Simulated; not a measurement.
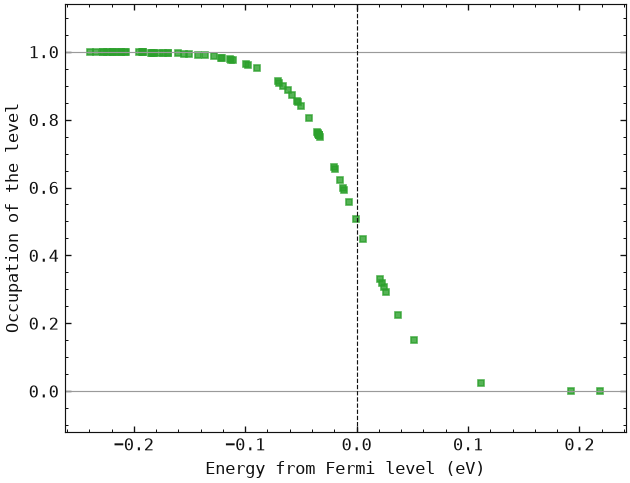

Occupations of the one-electron levels of the k mesh against their energy, from a run on Lu₂CCl₂, space group Immm, 5 atoms in the cell, Li2PdO2-71 type type, with the program.

**Which smearing scheme was used (Fermi-Dirac, Gaussian, Methfessel-Paxton or cold), and about what width?**

Fermi-Dirac smearing with a width of 0.03 eV. The occupations stay between 0 and 1 and have long exponential tails; the slope at the Fermi level is 1/(4 × width).

The r2SCAN+rVV10 single point behind this took 38 s of wall time on 2 threads of Intel Xeon Platinum 8488C (Sapphire Rapids). Shared host; development build.
